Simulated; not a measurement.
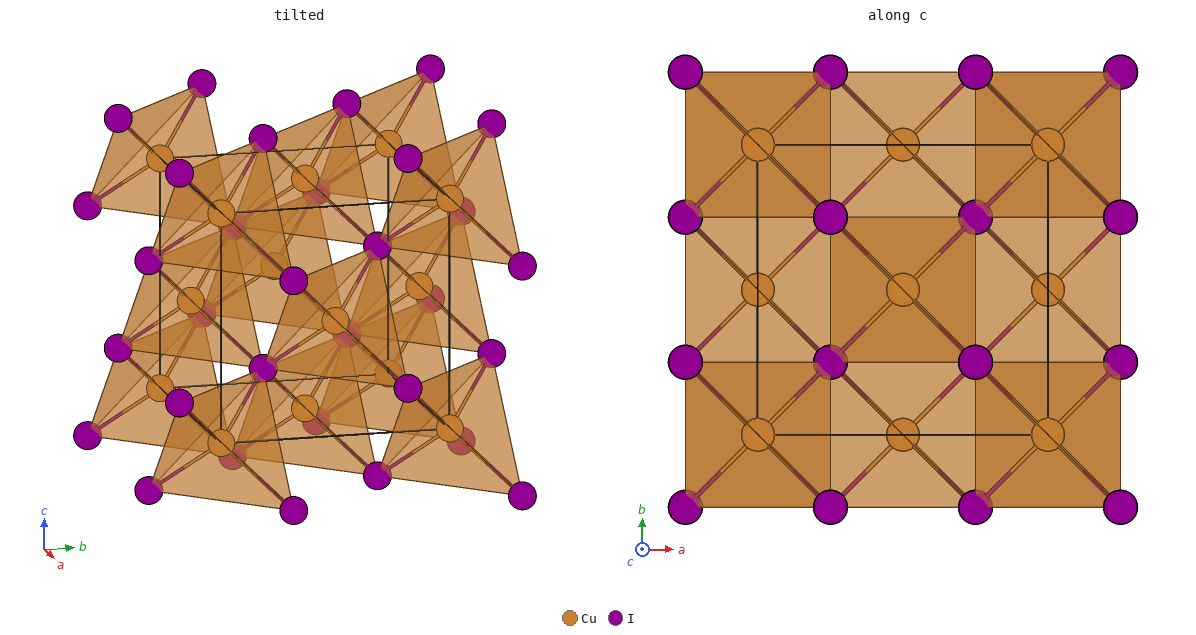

The crystal in a polyhedral representation, seen slightly off an axis and along the c axis. The frame is the conventional unit cell; atoms at its boundary are shown with their periodic copies. Some atoms of the next cells are drawn as well.

CuI, space group F-43m (No. 216), a = 6.17 Å, b = 6.17 Å, c = 6.17 Å, α = 90.00°, β = 90.00°, γ = 90.00°.

Level of theory and settings: DFT, HSE06, plane waves, PAW, a basis cut at 420 eV, k-points about 0.29 Å⁻¹ apart, no spin polarisation.

### How large a gap does the method give, if there is one?

A semiconductor at this level, with a gap of 2.54 eV, direct.

### State the hydrostatic pressure.

The computed pressure is -1.2 GPa (stretched: it would shrink).

The cell started as a structure type filled with these elements by a generator (whether the compound takes this form wasn't checked). The cell was then strained or its atoms displaced on purpose. A calculation with the program used it as input.

The HSE06 single point behind this (2 atoms in its input) needed 55 s (wall time) on 4 threads (processor not recorded). The program was a development build.
